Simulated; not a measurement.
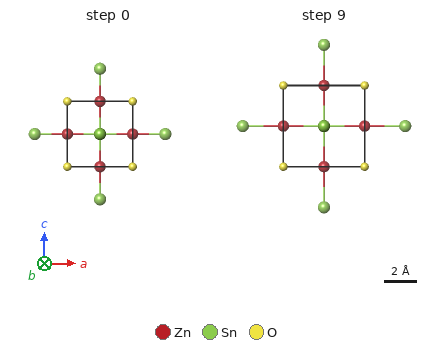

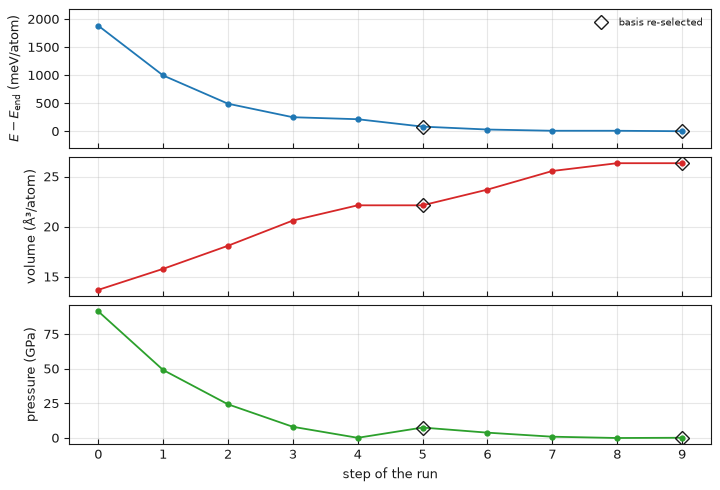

First and last geometry of a relaxation of crystalline Zn3SnO (a generated structure, set up in Pm-3m) (coarse preliminary run), with the history of the run. Style: ball-and-stick. Shown: the cell of the calculation, along the b axis.

Theory: DFT PBE, scalar-relativistic, plane waves, PAW. (plane-wave cutoff 420 eV; k-point mesh 4 × 4 × 4; occupations gaussian; smearing width 0.1 eV; no spin polarisation; cell and atoms relaxed; force threshold 0.04 eV/Å; at most 70 steps)

Question: Read the history and describe the run.

Answer: It converged. No atom moves by more than 0.005 Å relative to the cell. The drawn cell changes as follows: a = b = c 4.090 → 5.087 Å (+24.4 %); the volume changes by +92.4 %. Among the contacts that change: Sn–Zn 2.045 → 2.544 Å. The space group stays Pm-3m (No. 221). After 7 accepted moves (9 points after the start) the energy has fallen by 1882 meV per atom. All forces vanish by symmetry, so only the cell relaxes. The pressure goes from 91.47 to 0.10 GPa. At 2 points the geometry stayed and the basis and grid were re-selected for the new cell (energy shift of 132 meV per atom at most each time). The run took 52 s on 1 thread of AMD EPYC (Zen 3), on a shared host, peak memory 0.44 GiB.

| step | E − E(0), meV/atom | pressure, GPa | volume, Å³/atom | note |
| --- | --- | --- | --- | --- |
| 0 | 0.00 | 91.47 | 13.683 |  |
| 1 | -887.59 | 49.09 | 15.784 |  |
| 2 | -1391.43 | 24.27 | 18.089 |  |
| 3 | -1632.59 | 8.02 | 20.608 |  |
| 4 | -1668.04 | 0.07 | 22.126 |  |
| 5 | -1799.95 | 7.47 | 22.126 | same geometry, new basis |
| 6 | -1851.81 | 3.79 | 23.695 |  |
| 7 | -1873.96 | 0.86 | 25.553 |  |
| 8 | -1874.15 | -0.07 | 26.331 |  |
| 9 | -1882.05 | 0.10 | 26.331 | same geometry, new basis |

Limits of the set-up: the k-point mesh may be coarse for a cell with partly filled bands.
